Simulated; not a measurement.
Structure of KBiS2:

```cif
data_structure
_symmetry_space_group_name_H-M 'R-3m:H'
_symmetry_Int_Tables_number 166
_cell_length_a 4.0631
_cell_length_b 4.0631
_cell_length_c 21.8521
_cell_angle_alpha 90.000
_cell_angle_beta 90.000
_cell_angle_gamma 120.000
_cell_volume 312.42
loop_
_atom_site_label
_atom_site_type_symbol
_atom_site_symmetry_multiplicity
_atom_site_Wyckoff_symbol
_atom_site_fract_x
_atom_site_fract_y
_atom_site_fract_z
_atom_site_occupancy
K1 K 3 b 0.33333 0.66667 0.16667 1
Bi1 Bi 3 a 0.00000 0.00000 0.00000 1
S1 S 6 c 0.00000 0.00000 0.26154 1
```

Basis of the simulation: the geometry relaxed at fixed volume with DFT PBEsol, scalar-relativistic, plane waves, PAW.

### Where will the first 5 clear peaks of its neutron PDF lie (peak width σ = 0.08 Å), and from which pairs do they come?

1. 2.82 Å: Bi–S at 2.82 Å
2. 3.13 Å: K–S at 3.13 Å
3. 4.06 Å: Bi–Bi at 4.06 Å; S–S at 3.92–4.06 Å; K–K at 4.06 Å
4. 4.33 Å: K–Bi at 4.33 Å
5. 4.95 Å: Bi–S at 4.95 Å; K–S at 5.13 Å

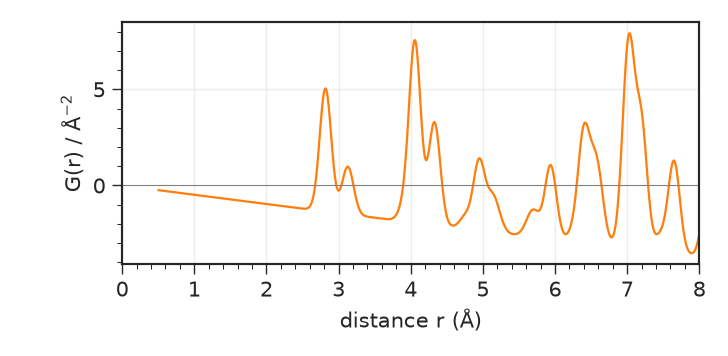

Computed neutron G(r), with each pair weighted by the product of the tabulated coherent neutron scattering lengths (natural isotope mix where the element has one) and a uniform peak width σ = 0.08 Å, damped by exp(−(Q_damp r)²/2) with Q_damp = 0.040 Å⁻¹. There is no Q-range truncation.

Timing: the PBEsol fixed-volume relaxation behind this (4 atoms in its input) took 29 s of wall time on 4 threads of Arm Neoverse N1. Command: `dft run input.yaml --threads 4 --pin off --max-ram 4096MiB --backend cpu --events-out ev --progress --plain --runs-dir out`. The host was shared, so the time is rough. The program was a development build.
